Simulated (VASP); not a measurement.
Band-structure calculation, with input and output: MoSe$_{2}$

The run: band-structure calculation of MoSe$_{2}$ (P6₃/mmc, 6 atoms in the cell). Method and program: DFT, PBE, plane waves, PAW (VASP 6.6.1).

The structure was built on a prototype by a generator. The geometry comes from this level: r2scan-rvv10 (a point of a series of strains). It belongs to a series of runs on one base structure; here: hydrostatic strain +1.0%.

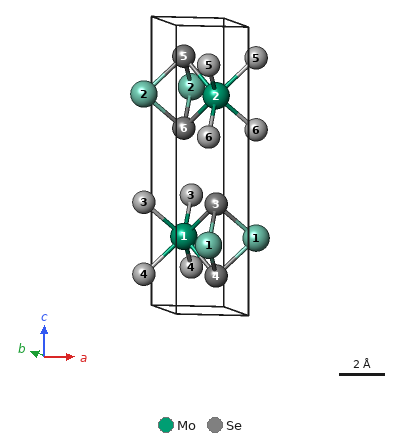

Fig. 1: The structure (ball-and-stick view of the cell of the calculation, seen slightly off an axis; neighbours outside the cell are drawn fainter; atoms are numbered from 1 in the order of the input). An atom can appear more than once, as a periodic image.

## INCAR
```
ENCUT = 520.000000
SIGMA = 0.020000
EDIFF = 1.00e-07
GGA = PE
PREC = Accurate
IBRION = -1
ISIF = 2
ISMEAR = -1
NBANDS = 35
NELM = 120
NSW = 0
LASPH = .TRUE.
LCHARG = .TRUE.
LELF = .TRUE.
LWAVE = .FALSE.
LREAL = .FALSE.
```

## KPOINTS
```
KPOINTS created by Atomic Simulation Environment
0
Gamma
12 12 2
0 0 0
```

## KPOINTS_OPT
```
special points
7
Reciprocal
0.0000000000 0.0000000000 0.0000000000 1
0.5000000000 0.0000000000 0.0000000000 1
0.3333333333 0.3333333333 0.0000000000 1
0.0000000000 0.0000000000 0.5000000000 1
0.5000000000 0.0000000000 0.5000000000 1
0.3333333333 0.3333333333 0.5000000000 1
0.1822920000 0.1822920000 0.0000000000 1
```

## POSCAR
```
Mo Se
 1.0000000000000000
     3.3384507348964036   -0.0000000000288675    0.0000000000000000
    -1.6692253674232018    2.8911831457175481    0.0000000000000000
     0.0000000000000000    0.0000000000000000   13.2187093369999999
 Mo  Se
   2   4
Cartesian
  0.0000000000166664  1.9274554304687428  3.3046773342499991
  1.6692253674565347  0.9637277152199375  9.9140320027499964
  1.6692253674565347  0.9637277152199375  4.9526306131209719
  1.6692253674565347  0.9637277152199375  1.6567240553790263
  0.0000000000166664  1.9274554304687428 11.5619852816209701
  0.0000000000166664  1.9274554304687428  8.2660787238790245
```

Launched with:
```bash
mpirun -np 1 vasp_std
```

## OSZICAR
```
N       E                     dE             d eps       ncg     rms          rms(c)
DAV:   1     0.426083488318E+03    0.42608E+03   -0.28592E+04  2972   0.138E+03
DAV:   2    -0.187098551210E+02   -0.44479E+03   -0.42964E+03  3207   0.347E+02
DAV:   3    -0.415404257974E+02   -0.22831E+02   -0.22361E+02  3185   0.693E+01
DAV:   4    -0.419750705385E+02   -0.43464E+00   -0.43284E+00  3168   0.931E+00
DAV:   5    -0.419803358920E+02   -0.52654E-02   -0.52624E-02  3133   0.102E+00    0.242E+01
DAV:   6    -0.407295183466E+02    0.12508E+01   -0.93779E+00  2866   0.190E+01    0.737E+00
DAV:   7    -0.402799800898E+02    0.44954E+00   -0.55623E+00  2797   0.134E+01    0.631E+00
DAV:   8    -0.399266631898E+02    0.35332E+00   -0.70650E-01  2840   0.542E+00    0.181E+00
DAV:   9    -0.399291673148E+02   -0.25041E-02   -0.12065E-01  2976   0.167E+00    0.945E-01
DAV:  10    -0.399250011670E+02    0.41661E-02   -0.16590E-02  2853   0.850E-01    0.158E-01
DAV:  11    -0.399253059272E+02   -0.30476E-03   -0.10383E-03  3058   0.164E-01    0.484E-02
DAV:  12    -0.399253368860E+02   -0.30959E-04   -0.13584E-04  3092   0.660E-02    0.144E-02
DAV:  13    -0.399253590038E+02   -0.22118E-04   -0.60322E-05  2853   0.383E-02    0.182E-02
DAV:  14    -0.399253602400E+02   -0.12363E-05   -0.75488E-06  3003   0.152E-02    0.161E-03
DAV:  15    -0.399253606637E+02   -0.42373E-06   -0.68802E-07  2818   0.358E-03    0.235E-03
DAV:  16    -0.399253607290E+02   -0.65274E-07   -0.10821E-07  2061   0.157E-03
   1 F= -.39925361E+02 E0= -.39925361E+02  d E =-.253578E-11
       N       E                     dE             ncg
DAV:   1     0.112880746268E+04   -0.10060E+05      554
DAV:   2    -0.200658023551E+04   -0.31354E+04      589
DAV:   3    -0.215561880643E+04   -0.14904E+03      564
DAV:   4    -0.215885679054E+04   -0.32380E+01      603
DAV:   5    -0.215889499392E+04   -0.38203E-01      554
DAV:   6    -0.215889596228E+04   -0.96836E-03      612
DAV:   7    -0.215889598329E+04   -0.21011E-04      551
DAV:   8    -0.215889598412E+04   -0.82684E-06      564
DAV:   9    -0.215889598415E+04   -0.31914E-07      405
```

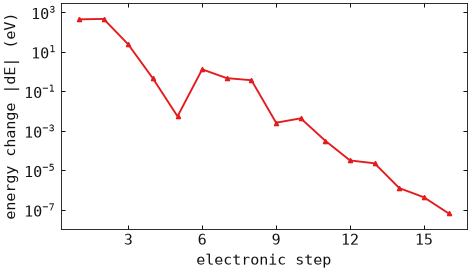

Fig. 2: Convergence of the self-consistent field: energy change |dE| against the electronic step. It takes 16 electronic steps. The density is held fixed in the first few steps, and dE rises again when its update begins.

## Parts of OUTCAR
```
k-points           NKPTS =     38   k-points in BZ     NKDIM =     38   number of bands    NBANDS=     35

   NELECT =      52.0000    total number of electrons

   dimension x,y,z NGX =    28 NGY =   28 NGZ =   98
   dimension x,y,z NGXF=    56 NGYF=   56 NGZF=  196

  energy-cutoff  :      520.00
  volume of cell :      127.59
      direct lattice vectors                 reciprocal lattice vectors
     3.338450735 -0.000000000  0.000000000     0.299540140  0.172939580  0.000000000
    -1.669225367  2.891183146  0.000000000     0.000000000  0.345879161  0.000000000
     0.000000000  0.000000000 13.218709337     0.000000000  0.000000000  0.075650351

 k-points in reciprocal lattice and weights: KPOINTS created by Atomic Simulation Env
   0.00000000  0.00000000  0.00000000       0.003
   0.08333333  0.00000000  0.00000000       0.021
   0.16666667  0.00000000  0.00000000       0.021
   0.25000000  0.00000000  0.00000000       0.021
   0.33333333  0.00000000  0.00000000       0.021
   0.41666667  0.00000000  0.00000000       0.021
   0.50000000  0.00000000  0.00000000       0.010
   0.08333333  0.08333333  0.00000000       0.021
   0.16666667  0.08333333  0.00000000       0.042
   0.25000000  0.08333333  0.00000000       0.042
   0.33333333  0.08333333  0.00000000       0.042
   0.41666667  0.08333333  0.00000000       0.042
   0.16666667  0.16666667  0.00000000       0.021
   0.25000000  0.16666667  0.00000000       0.042
   0.33333333  0.16666667  0.00000000       0.042
   0.41666667  0.16666667  0.00000000       0.021
   0.25000000  0.25000000  0.00000000       0.021
   0.33333333  0.25000000  0.00000000       0.042
   0.33333333  0.33333333  0.00000000       0.007
   0.00000000  0.00000000  0.50000000       0.003
   0.08333333  0.00000000  0.50000000       0.021
   0.16666667  0.00000000  0.50000000       0.021
   0.25000000  0.00000000  0.50000000       0.021
   0.33333333  0.00000000  0.50000000       0.021
   0.41666667  0.00000000  0.50000000       0.021
   0.50000000  0.00000000  0.50000000       0.010
   0.08333333  0.08333333  0.50000000       0.021
   0.16666667  0.08333333  0.50000000       0.042
   0.25000000  0.08333333  0.50000000       0.042
   0.33333333  0.08333333  0.50000000       0.042
   0.41666667  0.08333333  0.50000000       0.042
   0.16666667  0.16666667  0.50000000       0.021
   0.25000000  0.16666667  0.50000000       0.042
   0.33333333  0.16666667  0.50000000       0.042
   0.41666667  0.16666667  0.50000000       0.021
   0.25000000  0.25000000  0.50000000       0.021
   0.33333333  0.25000000  0.50000000       0.042
   0.33333333  0.33333333  0.50000000       0.007

 E-fermi :   6.2908

 k-point     1 :       0.0000    0.0000    0.0000
  band No.  band energies     occupation
      1     -55.3708      2.00000
      2     -55.3708      2.00000
      3     -29.5057      2.00000
      4     -29.5057      2.00000
      5     -29.3690      2.00000
      6     -29.3690      2.00000
      7     -29.3690      2.00000
      8     -29.3690      2.00000
      9      -8.7939      2.00000
     10      -8.5950      2.00000
     11      -7.8017      2.00000
     12      -7.4954      2.00000
     13      -0.3636      2.00000
     14       0.5412      2.00000
     15       2.8094      2.00000
     16       3.2278      2.00000
     17       3.2278      2.00000
     18       3.2394      2.00000
     19       3.2394      2.00000
     20       4.2071      2.00000
     21       4.2071      2.00000
     22       4.2407      2.00000
     23       4.2407      2.00000
     24       4.9604      2.00000
     25       4.9805      2.00000
     26       5.8710      2.00000
     27       8.2320      0.00000
     28       8.2320      0.00000
     29       8.2781      0.00000
     30       8.2781      0.00000
     31       8.4549      0.00000
     32       8.4549      0.00000
     33       8.5978      0.00000
     34       8.5978      0.00000
     35      10.8417      0.00000

 k-point     2 :       0.0833    0.0000    0.0000
  band No.  band energies     occupation
      1     -55.3694      2.00000
      2     -55.3694      2.00000
      3     -29.5025      2.00000
      4     -29.5025      2.00000
      5     -29.3846      2.00000
      6     -29.3846      2.00000
      7     -29.3726      2.00000
      8     -29.3726      2.00000
      9      -8.7028      2.00000
     10      -8.5055      2.00000
     11      -7.7500      2.00000
     12      -7.4516      2.00000
     13      -0.2511      2.00000
     14       0.6512      2.00000
     15       2.6615      2.00000
     16       2.9861      2.00000
     17       3.0063      2.00000
     18       3.3170      2.00000
     19       3.3332      2.00000
     20       3.8194      2.00000
     21       4.0539      2.00000
     22       4.0921      2.00000
     23       4.2809      2.00000
     24       4.9674      2.00000
     25       5.1506      2.00000
     26       5.7180      2.00000
     27       8.0098      0.00000
     28       8.0441      0.00000
     29       8.1339      0.00000
     30       8.2601      0.00000
     31       8.3031      0.00000
     32       8.3620      0.00000
     33       8.4405      0.00000
     34       8.4670      0.00000
     35      11.3857      0.00000

 k-point     3 :       0.1667    0.0000    0.0000
  band No.  band energies     occupation
      1     -55.3658      2.00000
      2     -55.3658      2.00000
      3     -29.4936      2.00000
      4     -29.4936      2.00000
      5     -29.4270      2.00000
      6     -29.4270      2.00000
      7     -29.3823      2.00000
      8     -29.3823      2.00000
      9      -8.4418      2.00000
     10      -8.2507      2.00000
     11      -7.6021      2.00000
     12      -7.3275      2.00000
     13       0.0534      2.00000
     14       0.9362      2.00000
     15       2.3091      2.00000
     16       2.3875      2.00000
     17       2.4428      2.00000
     18       3.1297      2.00000
     19       3.5670      2.00000
     20       3.5967      2.00000
     21       3.6899      2.00000
     22       3.7373      2.00000
     23       4.2109      2.00000
     24       4.9212      2.00000
     25       5.0360      2.00000
     26       5.2719      2.00000
     27       7.4256      0.00000
     28       7.6877      0.00000
     29       7.9553      0.00000
     30       7.9675      0.00000
     31       8.0294      0.00000
     32       8.1424      0.00000
     33       8.6611      0.00000
     34       8.8061      0.00000
     35      12.2663      0.00000

 k-point     4 :       0.2500    0.0000    0.0000
  band No.  band energies     occupation
      1     -55.3608      2.00000
      2     -55.3608      2.00000
      3     -29.4843      2.00000
      4     -29.4843      2.00000
      5     -29.4815      2.00000
      6     -29.4815      2.00000
      7     -29.3956      2.00000
      8     -29.3956      2.00000
      9      -8.0505      2.00000
     10      -7.8735      2.00000
     11      -7.3810      2.00000
     12      -7.1460      2.00000
     13       0.4078      2.00000
     14       1.1353      2.00000
     15       1.6976      2.00000
     16       1.8375      2.00000
     17       1.9153      2.00000
     18       2.3545      2.00000
     19       3.2776      2.00000
     20       3.3337      2.00000
     21       3.9192      2.00000
     22       3.9198      2.00000
     23       3.9749      2.00000
     24       4.5876      2.00000
     25       4.6756      2.00000
     26       4.7715      2.00000
     27       7.0818      0.00000
     28       7.5953      0.00000
     29       7.7732      0.00000
     30       7.7737      0.00000
     31       7.8355      0.00000
     32       8.4806      0.00000
     33       8.9593      0.00000
     34       9.1845      0.00000
     35      12.6382      0.00000

 k-point     5 :       0.3333    0.0000    0.0000
  band No.  band energies     occupation
      1     -55.3558      2.00000
      2     -55.3558      2.00000
      3     -29.5411      2.00000
      4     -29.5411      2.00000
      5     -29.4694      2.00000
      6     -29.4694      2.00000
      7     -29.4088      2.00000
      8     -29.4088      2.00000
      9      -7.6029      2.00000
     10      -7.4532      2.00000
     11      -7.1303      2.00000
     12      -6.9500      2.00000
     13       0.3801      2.00000
     14       0.7037      2.00000
     15       1.3087      2.00000
     16       1.3562      2.00000
     17       1.6056      2.00000
     18       1.9154      2.00000
     19       2.9279      2.00000
     20       2.9903      2.00000
     21       3.6533      2.00000
     22       4.1686      2.00000
     23       4.2758      2.00000
     24       4.3731      2.00000
     25       4.4162      2.00000
     26       4.5998      2.00000
     27       7.1754      0.00000
     28       7.3525      0.00000
     29       7.4845      0.00000
     30       7.8120      0.00000
     31       8.1254      0.00000
     32       9.0479      0.00000
     33       9.1643      0.00000
     34       9.4657      0.00000
     35      12.0748      0.00000

 [... the levels of 32 k-points are left out ...]

 k-point    38 :       0.3333    0.3333    0.5000
  band No.  band energies     occupation
      1     -55.3483      2.00000
      2     -55.3483      2.00000
      3     -29.5424      2.00000
      4     -29.5424      2.00000
      5     -29.5130      2.00000
      6     -29.5130      2.00000
      7     -29.4512      2.00000
      8     -29.4512      2.00000
      9      -6.7840      2.00000
     10      -6.7840      2.00000
     11      -6.6367      2.00000
     12      -6.6367      2.00000
     13       0.4795      2.00000
     14       0.4795      2.00000
     15       0.9771      2.00000
     16       0.9771      2.00000
     17       1.5393      2.00000
     18       1.5393      2.00000
     19       1.8983      2.00000
     20       1.8983      2.00000
     21       2.7201      2.00000
     22       2.7201      2.00000
     23       3.4134      2.00000
     24       3.4134      2.00000
     25       5.4351      2.00000
     26       5.4351      2.00000
     27       6.8274      0.00000
     28       6.8274      0.00000
     29       8.0873      0.00000
     30       8.0873      0.00000
     31       8.4864      0.00000
     32       8.4864      0.00000
     33       9.6644      0.00000
     34       9.6644      0.00000
     35      11.9969      0.00000

  Total        0.0442760      0.0442760      2.5457587     -0.0000000      0.0000000      0.0000000
  in kB        0.5559936      0.5559936     31.9682007     -0.0000000      0.0000000      0.0000000
  external PRESSURE =      11.0267293 kB  Pullay stress =       0.0000000 kB

 POSITION                                       TOTAL-FORCE (eV/Angst)
 -----------------------------------------------------------------------------------
      0.00000      1.92746      3.30468        -0.000000     -0.000000     -0.000000
      1.66923      0.96373      9.91403         0.000000     -0.000000      0.000000
      1.66923      0.96373      4.95263        -0.000000      0.000000      0.215909
      1.66923      0.96373      1.65672        -0.000000      0.000000     -0.215909
      0.00000      1.92746     11.56199         0.000000     -0.000000      0.215909
      0.00000      1.92746      8.26608         0.000000     -0.000000     -0.215909
 -----------------------------------------------------------------------------------
    total drift:                               -0.000000     -0.000000     -0.000000

  FREE ENERGIE OF THE ION-ELECTRON SYSTEM (eV)
  ---------------------------------------------------
  free  energy   TOTEN  =       -39.9253607290 eV

  energy  without entropy=      -39.9253607290  energy(sigma->0) =      -39.92536073
```

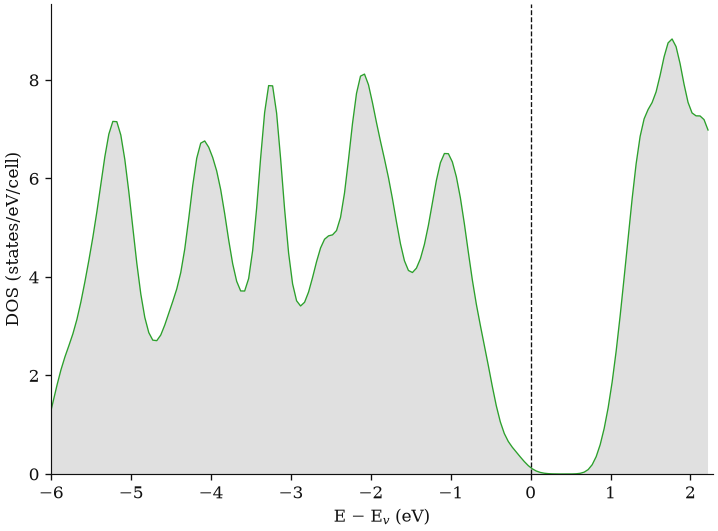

Fig. 3: Density of states (the curve is built from the levels of the k mesh with Gaussians 0.3 eV wide, which also blur the band edges), with energies from the valence-band top. There is a gap of 0.92 eV on the k-point mesh. The curves stop near 1.8 eV above the Fermi level, where the computed bands end. Small ripples come from the finite k-point mesh.

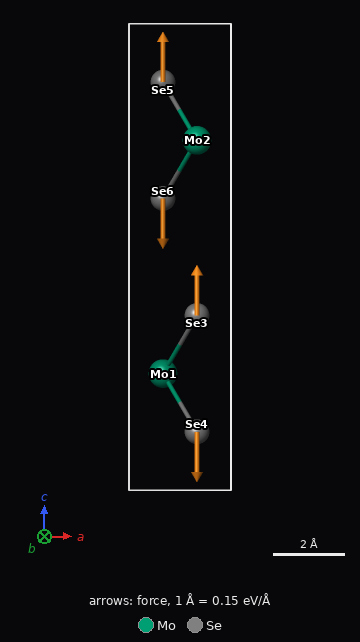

Fig. 4: Forces on the atoms as orange arrows (ball-and-stick view of the cell of the calculation, along the b axis; atoms are numbered from 1 in the order of the input). The largest act on all 4 Se atoms (0.22 eV/Å). The geometry is not a stationary point of this energy.

## Results in brief

| quantity | value |
| --- | --- |
| outcome | converged |
| space group (tolerance 0.01 Å) | P6₃/mmc (194) |
| electrons treated | 52 |
| free energy | −39.9254 eV |
| Fermi energy | 6.291 eV |
| band gap | 0.92 eV |
| pressure | 1.10 GPa |
| largest force (length of the vector) | 0.216 eV/Å |
| hardware | 1 CPU thread, shared host |
| wall time | 3.1 min |
| peak memory | 0.39 GiB |

Hardware: one MPI rank of Intel Xeon Platinum 8488C. The machine was shared with other jobs.
